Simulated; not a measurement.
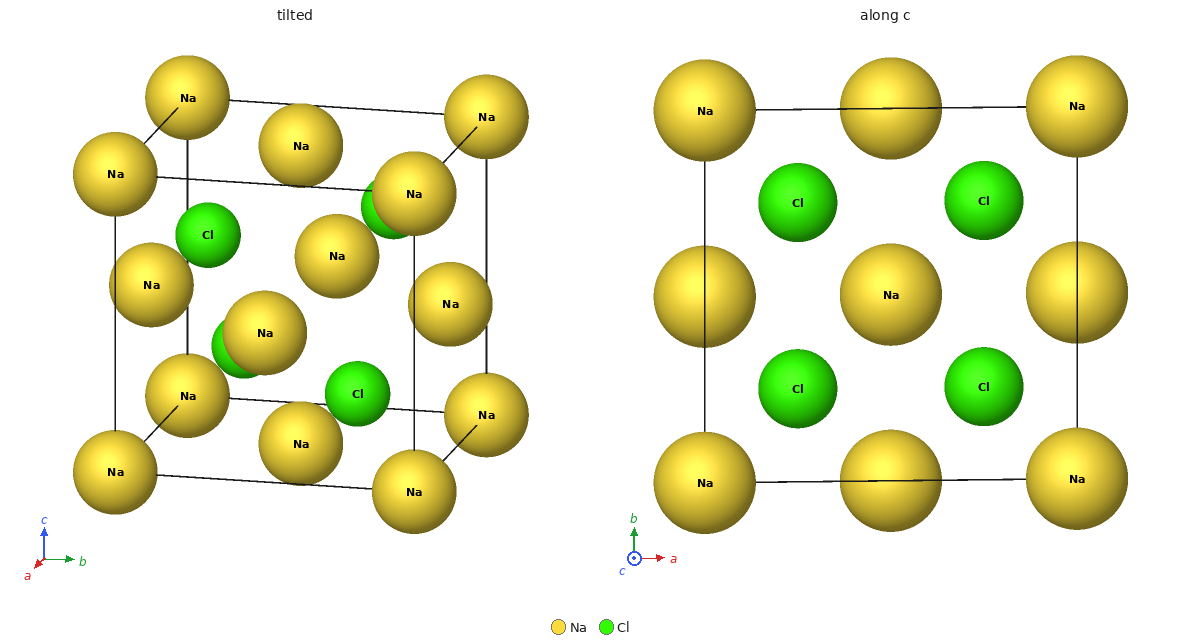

Crystal structure, spheres-only style, seen slightly off an axis and along the c axis. Thin lines show the drawn cell (a repeat of the simulation cell), with boundary atoms drawn in all their periodic places.

NaCl, a = 6.175 Å, b = 6.175 Å, c = 6.175 Å, α = 90.00°, β = 90.00°, γ = 89.36°. Strictly the space group is Imm2 (No. 44, within 0.01 Å). It is a distorted form of a face-centred cubic structure, space group F-43m (No. 216) within 0.25 Å: zinc blende (sphalerite type). Its origin is a structure type filled with these elements by a generator (whether the compound takes this form wasn't checked). The cell was then strained or its atoms displaced on purpose. It was the input of a calculation with the program.

This one geometry was computed with an electronic-structure code (DFT, plane waves, PAW) at three levels of theory: HSE06, PBE and r2SCAN. It was relaxed with r2SCAN and then strained.

### How does the band gap change with the level of theory?

PBE: a gap of 4.93 eV, direct; r2SCAN: a gap of 5.54 eV, direct; HSE06: a gap of 6.23 eV, direct.

### Collect the results in a table.

| level | cutoff (eV) | k-mesh of the run's cell | gap (eV) | pressure (GPa) |
| --- | --- | --- | --- | --- |
| HSE06 | 420 | 6×6×6 | 6.23 | 0.4 |
| PBE | 420 | 8×8×8 | 4.93 | 0.7 |
| r2SCAN | 500 | 8×8×8 | 5.54 | 0.0 |

Gaps are taken on the k-mesh, the band path or extra points of each run.

Wall-clock times with 2 atoms in the input: PBE single point, 1.9 s; r2SCAN single point, 6.2 s; HSE06 single point, 39 s. They ran on 4 threads (processor not recorded). Each time covers all that its run computed. The program was a development build.
